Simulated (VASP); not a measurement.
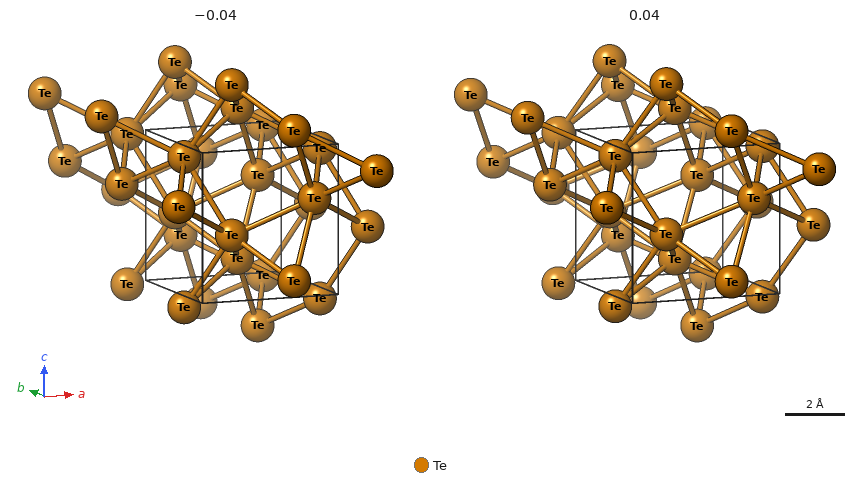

A crystal of Te (a generated structure, set up in P4_12_12), held at several strains, with the atoms relaxed (per unit of the tabulated number the cell is strained by 1.0 along a). The picture shows the first and the last member. Style: ball-and-stick. Shown: the cell of the calculation, repeated 1 × 2 × 1 with one cell outlined, slightly off an axis.

Computed with VASP 6.6.1: PBE, VASP PAW PBE potentials, recommended. Settings: plane-wave cutoff 520 eV; k-point mesh 4 × 4 × 4; occupations fermi-dirac; smearing width 0.05 eV; no spin polarisation.

| strain | energy (meV/atom) |
| --- | --- |
| −0.04 | 8.33 |
| −0.02 | 2.20 |
| −0.01 | 0.65 |
| 0.0 | 0.00 |
| 0.01 | ? |
| 0.02 | 1.57 |
| 0.04 | 6.62 |

Question: One row is withheld. What does the calculation give there?

Answer: A parabola through three neighbouring rows (−0.01, 0.0, 0.02) gives, with Lagrange weights, (−0.3333)(0.65) + (1.0000)(0.00) + (0.3333)(1.57) = 0.31 meV/atom. The calculation gives 0.36 meV/atom. The estimate is 0.05 meV/atom too low. From the first member to the last: Te–Te 3.153 → 3.272 Å, Te–Te 3.159 → 3.226 Å.

The whole series:

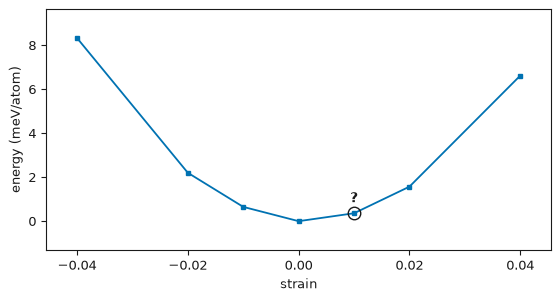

Time and hardware: 7 timed runs behind this (PBE relaxation; inputs of 4 atoms) took 38 s to 2.8 min of wall time each (median 1.9 min), on one MPI rank of AMD EPYC 7R43 (Zen 3). Launch command: `mpirun -np 1 vasp_std > vasp.out`. The hosts were shared, so the times are rough.
